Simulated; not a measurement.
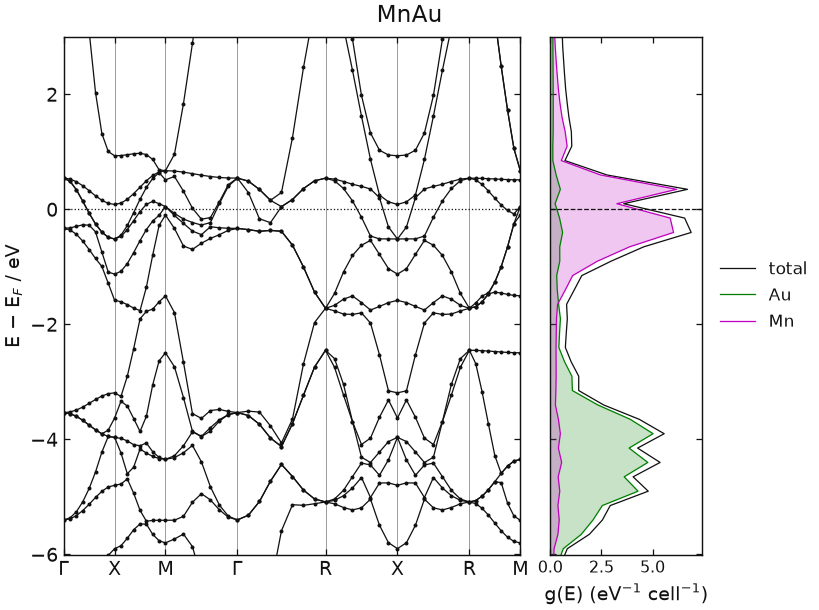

Band structure and density of states of MnAu, space group Pm-3m (No. 221), 2 atoms in the cell. Method: DFT with PBE, PAW plane waves, no spin polarisation, 10×10×10 k mesh, 420 eV cutoff. Energies are counted from the Fermi level. The path runs straight from each named point to the next. The partial curves are projected on Löwdin-orthogonalised atomic shells.

A metal: bands cross the Fermi level along this path. The last band that the electron count would fill rises to 0.55 eV above the Fermi level at Γ, leaving holes there, and the next band dips to 0.51 eV below it at X, holding electrons: an overlap of 1.06 eV. Bands cross the Fermi level on every line of the path. At R the nearest levels lie 1.72 eV below and 0.54 eV above the Fermi level.

The run has no spin polarisation, so a magnetic state may lie lower. The structure was built from a prototype or by substitution, so it need not be a known phase. The cell is at −18 GPa in this functional. Spin-orbit coupling is left out, which matters for Au.

Run time: the run behind this (2 atoms in its input) needed 12 s of wall time on one thread (processor not recorded). The program was a development build.
